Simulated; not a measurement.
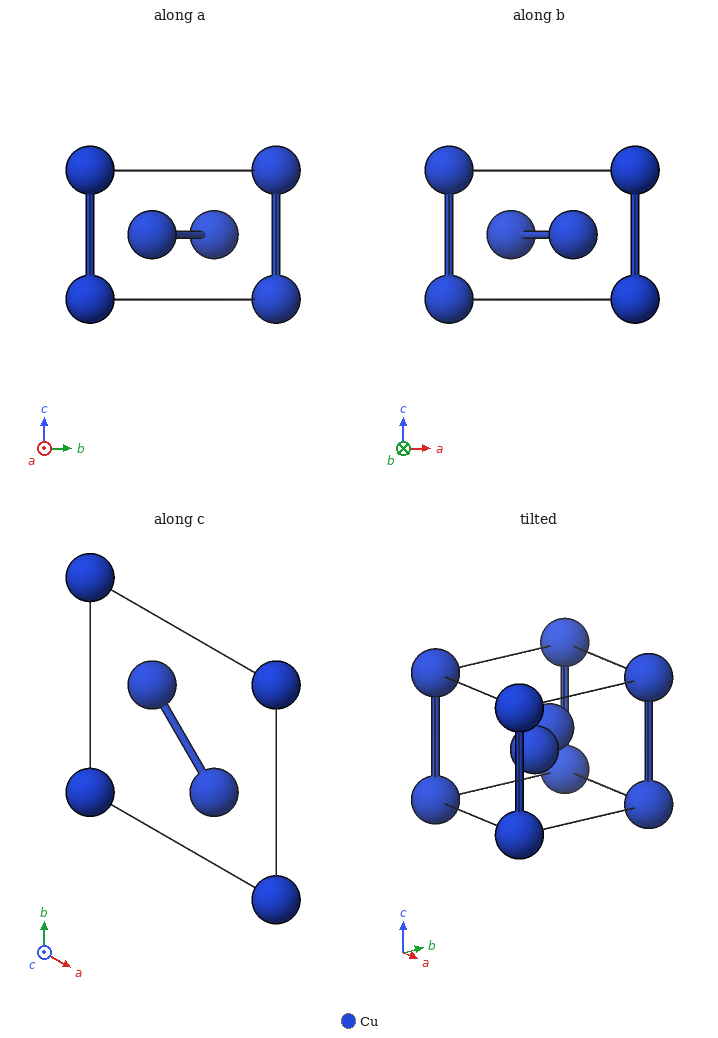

View along the a axis, along the b axis, along the c axis and slightly off an axis, drawn as a ball-and-stick model. The frame is the conventional unit cell; atoms at its boundary are shown with their periodic copies.

Lattice parameters: a = 4.1618 Å, b = 4.1618 Å, c = 2.5001 Å, α = 90.000°, β = 90.000°, γ = 120.000°.

Reconstruct the structure as a CIF in P1 with every atom of the cell.

Answer.
```cif
data_structure
_symmetry_space_group_name_H-M 'P 1'
_symmetry_Int_Tables_number 1
_cell_length_a 4.1618
_cell_length_b 4.1618
_cell_length_c 2.5001
_cell_angle_alpha 90.000
_cell_angle_beta 90.000
_cell_angle_gamma 120.000
_cell_volume 37.50
loop_
_atom_site_label
_atom_site_type_symbol
_atom_site_fract_x
_atom_site_fract_y
_atom_site_fract_z
_atom_site_occupancy
Cu1 Cu 0.0000 0.0000 0.0000 1
Cu2 Cu 0.3333 0.6667 0.5000 1
Cu3 Cu 0.6667 0.3333 0.5000 1
```

The initial geometry was a structure type filled with this element by a generator (whether the element takes this form wasn't checked). Earlier steps of the study may have refined or changed the cell and positions. The program was used for an electronic-structure calculation on it.

Run time: the revPBE equation of state behind this (3 atoms in its input) took 10 s on 2 threads (processor not recorded). The program was a development build.
